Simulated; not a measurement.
Run report: SrO, band-structure calculation

The run: band-structure calculation of SrO (R-3m, 2 atoms in the cell). Method and program: DFT, PBE, plane waves, PAW, no spin polarisation.

The structure was built on a prototype by a generator. The geometry comes from this level: r2SCAN (a point of a series of strains). It belongs to a series of runs on one base structure; here: shear_111 strain +5.0%. Figures and captions count atoms from 1; the log counts them from 0 in places.

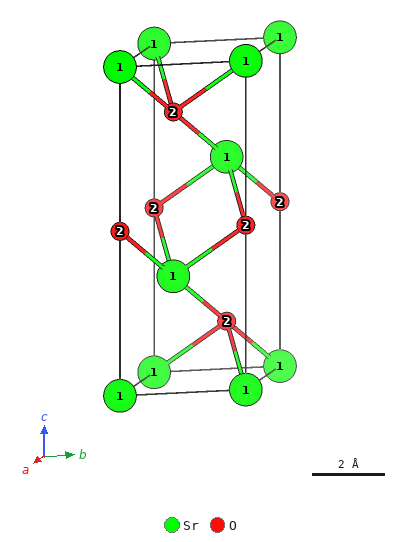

**Figure 1.** The structure (ball-and-stick view of the cell 3 times as large as that of the calculation, set on its symmetry axes, seen slightly off an axis; atoms are numbered from 1 in the order of the input).

## The input
```yaml
crystal:
  lattice:
    - [0.0859964109, 2.6658887381, 2.6658887381]
    - [2.6658887381, 0.0859964109, 2.6658887381]
    - [2.6658887381, 2.6658887381, 0.0859964109]
  atoms:
    - { symbol: Sr, position: [0.0, 0.0, 0.0] }
    - { symbol: O, position: [0.5, 0.5, 0.5] }
kpoints:
  mp_grid: { grid: [8, 8, 8] }
  band_path:
    path:
      - [0.0, 0.0, 0.0]
      - [0.5, 0.0, 0.5]
      - [0.625, 0.25, 0.625]
      - [0.375, 0.375, 0.75]
      - [0.5, 0.5, 0.5]
      - [0.5, 0.25, 0.75]
      - [0.0, 0.5, 0.5]
    npoints: 1
hamiltonian:
  xc: pbe
scf:
  occupations: { method: fermi_dirac, width: 0.02 }
  n_extra_bands: 4
output:
  forces: true
  stress: true
  eigenvalues: true
  write_density: true
  write_potential: true
  elf: true
  volumetric_format: npy
```

Hardware: 4 threads of Intel Xeon @ 2.70GHz, 189 GiB of memory available, shared host.

Launch command:
```bash
dft run input.yaml --threads 4 --pin off --max-ram 4608MiB --backend cpu --events-out ev --progress --plain --runs-dir out
```

## What the program printed
```
scf.n_extra_bands = 4 over 8 filled bands (N_el = 16.0): the run solves 12 bands
Engine: dft, x86_64-unknown-linux-gnu
Pseudopotentials: kind: paw
Pseudopotential: Sr, paw, valence charge 10, recommended cutoff 420 eV (normal), Sr.paw
Pseudopotential: O, paw, valence charge 6, recommended cutoff 420 eV (normal), O.paw
Functional definition: PBE
  parameter kappa = 0.804
  parameter beta = 0.06672455060314922
  exchange = pbe_x(kappa = kappa, mu = beta*pi^2/3)
  correlation = pbe_c(beta = beta)
Crystal: 2 atoms, lattice volume = 36.060 Å³
Basis set: ecut = 420 eV, 689 PW (Γ), exchange–correlation on 54×54×54 points (8 copies of the dense FFT grid, shifted against one another)
Bands: 12, of which v1, the nominal top of the filled ones, is band 8 counted from 1 (7 counted from 0)
Symmetry: 12 space group operations
Space group: R-3m (ITA 166), of the structure as read, at distance tolerance 3.3e-5 Å
k-points: 65 of 512
Non-local potential: Sr, projectors of the file, l = 0: 3, l = 1: 2, l = 2: 2
Non-local potential: O, projectors of the file, l = 0: 2, l = 1: 2, l = 2: 1
PAW form: soft (Blöchl's): semilocal exchange-correlation on the pseudo side does not see the compensation charge
PAW one-centre angular grid: Sr, 110 points (default); XC on 64 Gauss nodes
PAW one-centre angular grid: O, 110 points (default); XC on 64 Gauss nodes
Initial density: superposition of atomic densities (neutral atoms: chi_scale 0, normalization atom), corrected by the library's trained network
Initial wavefunctions: pseudopotential atomic-orbital guess
Functional: x = pbe(κ = 0.804, μ = 0.2195149727645171), c = pbe(β = 0.06672455060314922)
SCF iter   1: F=—  HF=-4114.599757 eV  |F-HF|=—  |Δ(HF+E_count)|=         —  Δρ=3.85e-4  dr2=1.30e-5  ethr=1.77e-3  ⟨swp⟩=8.8  Hψ=6283  notcnv=0
preconditioner: auto → none  [insulator: Δε(μ)=3.266 eV  Ē_g=15.947 eV  σ=0.020 eV  W_gap=1.00  n_scr=8 (ndim 8)  ℏωp=23.1 eV  f_vac=0.000  D(μ)=0.00/eV (n_scr^D=0)  ε∞_Penn≈3.1]
SCF iter   2: F=—  HF=-4114.600906 eV  |F-HF|=—  |Δ(HF+E_count)|=   1.15e-3  Δρ=4.84e-4  dr2=9.19e-5  ethr=8.14e-8  ⟨swp⟩=4.2  Hψ=2788  notcnv=0
SCF iter   3: F=—  HF=-4114.600924 eV  |F-HF|=—  |Δ(HF+E_count)|=   1.79e-5  Δρ=2.61e-4  dr2=2.55e-5  ethr=8.14e-8  ⟨swp⟩=2.1  Hψ=1003  notcnv=0
SCF iter   4: F=—  HF=-4114.600958 eV  |F-HF|=—  |Δ(HF+E_count)|=   3.35e-5  Δρ=5.35e-5  dr2=1.22e-6  ethr=8.14e-8  ⟨swp⟩=3.0  Hψ=1392  notcnv=0
SCF iter   5: F=—  HF=-4114.600958 eV  |F-HF|=—  |Δ(HF+E_count)|=   7.14e-8  Δρ=3.36e-5  dr2=4.93e-7  ethr=7.60e-9  ⟨swp⟩=1.0  Hψ=780  notcnv=0
SCF iter   6: F=—  HF=-4114.600958 eV  |F-HF|=—  |Δ(HF+E_count)|=   9.28e-8  Δρ=1.56e-5  dr2=1.06e-7  ethr=3.08e-9  ⟨swp⟩=1.0  Hψ=783  notcnv=0
SCF iter   7: F=-4114.600958 eV  HF=-4114.600958 eV  |F-HF|=6.50e-9  |Δ(HF+E_count)|=   2.23e-8  Δρ=4.17e-6  dr2=7.40e-9  ethr=6.25e-10  ⟨swp⟩=9.2  Hψ=4480  notcnv=0
SCF 1 converged in 7 iterations: F = -4114.600958 eV  dr2 = 7.40e-9
  greatest PAW one-centre occupation: 0.987 electrons in one spin orbital (limit 2), on the Sr atom at site 0 (counted from 0), in its partial waves of l = 0
```

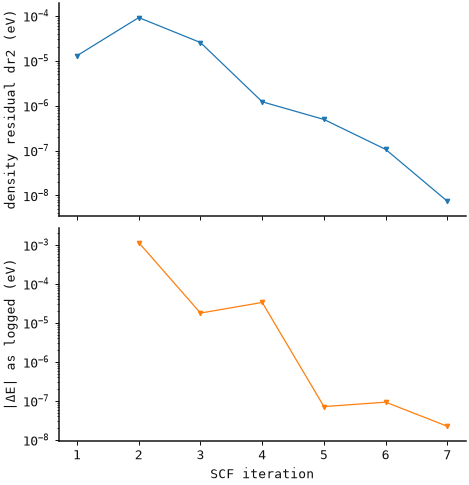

**Figure 2.** Convergence of the self-consistent field: density residual dr2 and size of the energy change against the SCF iteration. The residual comes down, with one marked jump up, by a factor of about 7, at step 2.

```
NSCF: frozen V_eff on 7 k-points
SCF converged after 7 iterations
Free energy (F): -4114.600958 eV
Harris-Foulkes:  -4114.600958 eV  (|F-HF|=6.50e-9)
Internal energy: -4114.600958 eV  (E = F + TS)
E sigma→0 (E₀):  -4114.600958 eV
Fermi energy:    8.994811 eV
--- Per-component energies (eV) ---
  E_band       = -69.445545
  E_kinetic    = 421.092181
  E_local      = -891.512450  (includes V_loc(G=0)·N_el)
  E_nonlocal   = 249.928882
  E_hartree    = 242.571965
  E_xc         = -248.794667
  E_vxc        = -258.378074  (∫ρ·V_xc dr)
  E_paw        = -2852.189550  (= ΣΔE_a)
  E_vpaw       = -75.721318  (= ΣTr[D̂ρ^β])
  E_aug_tail   = 0.002394  (compensation charges beyond the density's cutoff)
  E_ewald      = -1035.699713
  E_smearing   = -0.000000  (= −TS)
  E_closure    = 0.000000  (closes the sum)
  Σ components = -4114.600958   (vs F -4114.600958, Δ=0.00e0)
--- Forces (eV/Å), atoms counted from 1 ---
  atom   1  Sr    -0.00000000    -0.00000000    -0.00000000
  atom   2  O     -0.00000000    -0.00000000    -0.00000000
  max |Σ_I F_I| component: 1.42e-29 eV/Å
--- Stress (GPa, compression-positive) ---
       -2.327590      -1.922802      -1.922802
       -1.922802      -2.327590      -1.922802
       -1.922802      -1.922802      -2.327590
  P = ⅓ Tr σ = -2.3276 GPa (-23.276 kbar)
--- Band table (eV; the first three rows and the last of 65) ---
  k-point 0: bands = ["-25.2323", "-7.6750", "-6.9354", "-6.9173", "-6.9173", "7.2450", "7.3603", "7.3603", "10.8821", "13.0945", "13.5909", "13.5909"]
  k-point 1: bands = ["-25.2159", "-8.0423", "-6.9419", "-6.9324", "-6.5969", "6.9059", "7.0732", "7.1924", "11.5662", "13.2934", "13.4878", "13.8963"]
  k-point 2: bands = ["-25.1761", "-8.5710", "-6.9684", "-6.9628", "-6.1759", "6.1260", "6.6623", "6.8265", "13.0138", "13.2393", "14.2400", "14.7283"]
  k-point 64: bands = ["-25.1434", "-9.1210", "-6.9687", "-6.9687", "-5.6773", "5.2659", "6.4517", "6.4517", "13.4925", "15.2206", "15.6460", "15.6460"]
```

## File bands.tsv
```
# k_distance	band_0	band_1	band_2	band_3	band_4	band_5	band_6	band_7	band_8	band_9	band_10	band_11
# fermi_ev = 8.994811
# lock_threshold_ev = 1e-6
# [0, 0, 0] at k_distance = 0.000000
# [0.5, 0, 0.5] at k_distance = 1.198705
# [0.625, 0.25, 0.625] at k_distance = 1.615679
# [0.375, 0.375, 0.75] at k_distance = 2.361379
# [0.5, 0.5, 0.5] at k_distance = 3.107079
# [0.5, 0.25, 0.75] at k_distance = 3.968138
# [0, 0.5, 0.5] at k_distance = 5.325368
# levels_relative_to = fermi_ev
# free_energy_ev = -4114.600958
# largest_residual_norms_ev = 1.594e-3 1.762e-3 9.820e-4 1.194e-3 1.518e-3 1.617e-3 1.714e-3 2.065e-3 2.093e-3 1.401e-3 2.135e-3 1.533e-3
0.000000	-34.227112	-16.669809	-15.930257	-15.912141	-15.912141	-1.749843	-1.634475	-1.634475	1.887254	4.099737	4.596116	4.596116
1.198705	-34.088226	-16.729525	-16.617861	-16.229087	-16.203493	-2.187323	-1.833824	-1.749057	1.640055	5.687437	8.105337	8.144451
1.615679	-34.093195	-17.398041	-16.588017	-16.128612	-15.433187	-2.601518	-2.205846	-2.136466	2.938868	6.012100	6.550845	8.112781
2.361379	-34.093195	-17.398041	-16.588017	-16.128612	-15.433187	-2.601518	-2.205846	-2.136466	2.938868	6.012100	6.550845	8.112781
3.107079	-34.138214	-18.115783	-15.963551	-15.963551	-14.672062	-3.728946	-2.543129	-2.543129	4.497652	6.225794	6.651202	6.651202
3.968138	-34.087095	-17.317123	-16.533260	-16.419978	-15.328341	-2.703904	-2.176662	-2.120696	4.125155	4.251361	6.514536	8.901960
5.325368	-34.088226	-16.729525	-16.617861	-16.229087	-16.203493	-2.187323	-1.833824	-1.749057	1.640055	5.687437	8.105337	8.144451
```

## File rho_z.tsv
```
# z_ang	rho[e/angstrom^3]
# format = dft-planar-average/11
# lattice	0.085996411	2.665888738	2.665888738
# lattice	2.665888738	0.085996411	2.665888738
# lattice	2.665888738	2.665888738	0.085996411
# sites	2
# site	38	0.000000000	0.000000000	0.000000000
# site	8	2.708886944	2.708886944	2.708886944
0.000000	5.372063e-1
0.139671	5.348901e-1
0.279342	5.237425e-1
0.419013	4.959419e-1
0.558684	4.487457e-1
0.698355	3.896683e-1
0.838026	3.344134e-1
0.977697	2.991981e-1
1.117368	2.963141e-1
1.257039	3.325451e-1
1.396710	4.033750e-1
1.536381	4.896324e-1
1.676052	5.649953e-1
1.815723	6.079748e-1
1.955394	6.079748e-1
2.095065	5.649953e-1
2.234736	4.896324e-1
2.374407	4.033750e-1
2.514078	3.325451e-1
2.653749	2.963141e-1
2.793420	2.991981e-1
2.933091	3.344134e-1
3.072762	3.896683e-1
3.212433	4.487457e-1
3.352104	4.959419e-1
3.491775	5.237425e-1
3.631446	5.348901e-1
```

## File v_z.tsv
```
# z_ang	v_es[eV]	v_tot[eV]
# format = dft-planar-average/11
# xc	pbe
# density_cutoff_ev	1680
# datasets	Sr=:simpson_from_first_knot:soft	O=:simpson_from_first_knot:soft
# lattice	0.085996411	2.665888738	2.665888738
# lattice	2.665888738	0.085996411	2.665888738
# lattice	2.665888738	2.665888738	0.085996411
# sites	2
# site	38	0.000000000	0.000000000	0.000000000
# site	8	2.708886944	2.708886944	2.708886944
0.000000	-8.997343e0	-1.974582e1
0.139671	-8.387858e0	-1.907713e1
0.279342	-6.651560e0	-1.717477e1
0.419013	-4.058421e0	-1.434527e1
0.558684	-1.014897e0	-1.103850e1
0.698355	2.002089e0	-7.764286e0
0.838026	4.594444e0	-4.953806e0
0.977697	6.446248e0	-2.953746e0
1.117368	7.223539e0	-2.116327e0
1.257039	7.206924e0	-2.160428e0
1.396710	6.918237e0	-2.534814e0
1.536381	6.547295e0	-3.004014e0
1.676052	6.177097e0	-3.448499e0
1.815723	5.948568e0	-3.712770e0
1.955394	5.948568e0	-3.712770e0
2.095065	6.177097e0	-3.448499e0
2.234736	6.547295e0	-3.004014e0
2.374407	6.918237e0	-2.534814e0
2.514078	7.206924e0	-2.160428e0
2.653749	7.223539e0	-2.116327e0
2.793420	6.446248e0	-2.953746e0
2.933091	4.594444e0	-4.953806e0
3.072762	2.002089e0	-7.764286e0
3.212433	-1.014897e0	-1.103850e1
3.352104	-4.058421e0	-1.434527e1
3.491775	-6.651560e0	-1.717477e1
3.631446	-8.387858e0	-1.907713e1
```

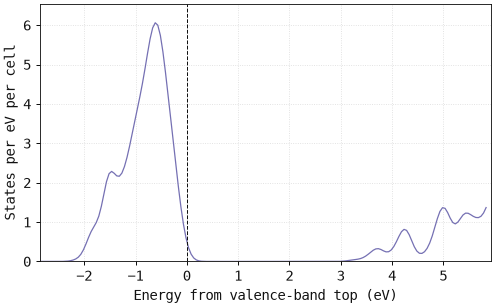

**Figure 3.** Density of states (the curve is built from the levels of the k mesh with Gaussians 0.3 eV wide, which also blur the band edges), with energies from the valence-band top. There is a gap of 3.27 eV on the k-point mesh. Small ripples come from the finite k-point mesh.

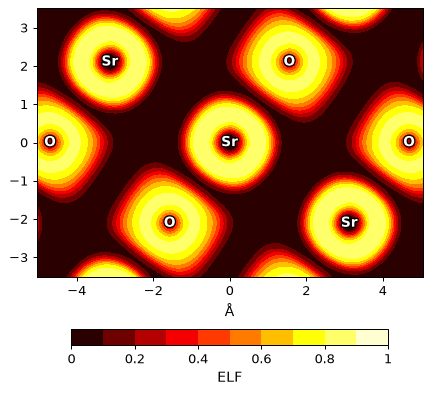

**Figure 4.** ELF on the (110) plane of the conventional cell. Atoms in the plane: Sr and O. The strong features right at Sr lie inside the PAW spheres (semicore, d or f shells) and say nothing about bonding. The plotted fields are those of the smooth pseudo-waves, so they aren't physical inside the PAW spheres.

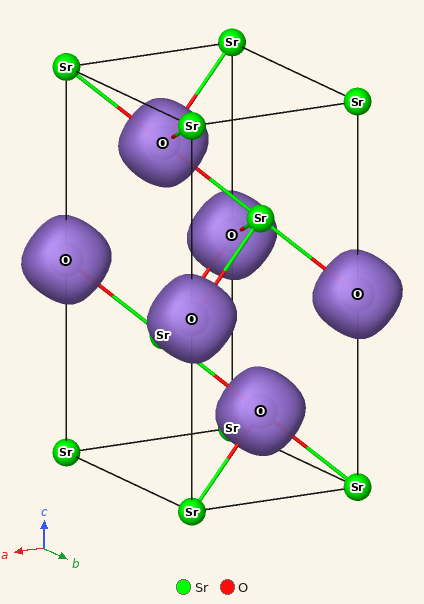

**Figure 5.** Isosurface of the electron localisation function at 0.7 (purple), seen at an oblique angle. Core shells and regions of very low density are left out. Sticks mark near contacts. The outline is the cell set on symmetry axes.

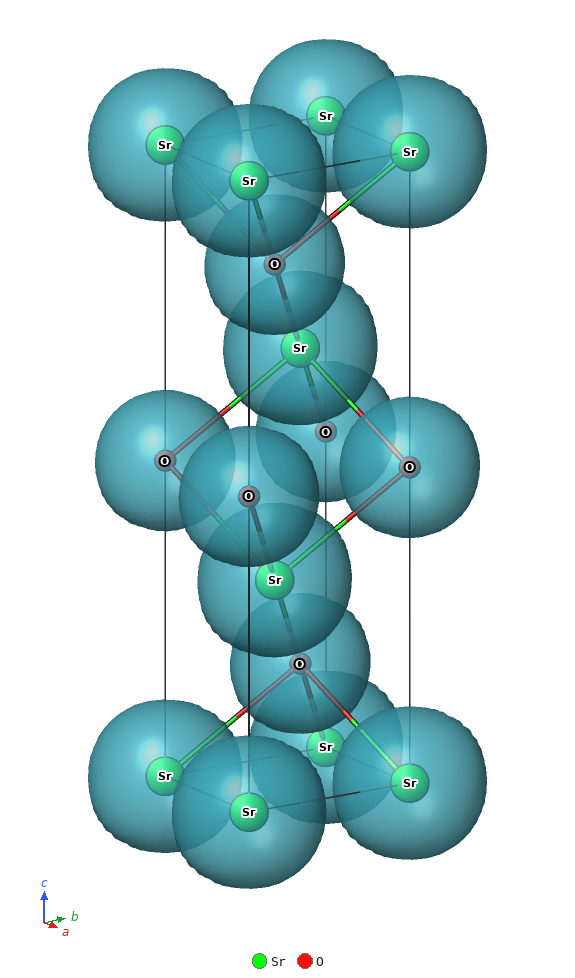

**Figure 6.** Isosurface of the valence electron density at 0.3 e/Å³ (cyan), seen slightly off an axis. Sticks mark near contacts. The outline is the cell set on symmetry axes. At this value the density breaks into separate islands; it holds about 80 % of the electrons treated as valence (semicore included). It is pinched off along the Sr–O (2.62 Å) contacts. On the grid the lowest density along these lines, outside the cores, is 0.21 e/Å³ (Sr–O, 2.62 Å).

## Summary

- outcome: converged
- space group (tolerance 0.01 Å): R-3m (166)
- electrons treated: 16
- free energy: −4114.6010 eV
- Fermi energy: 8.995 eV
- gap on the k-point mesh: 3.27 eV
- pressure: −2.33 GPa
- largest force (length of the vector): under 0.001 eV/Å
- wall time: 1.1 s (CPU time 3.1 s)
- peak memory: 0.33 GiB
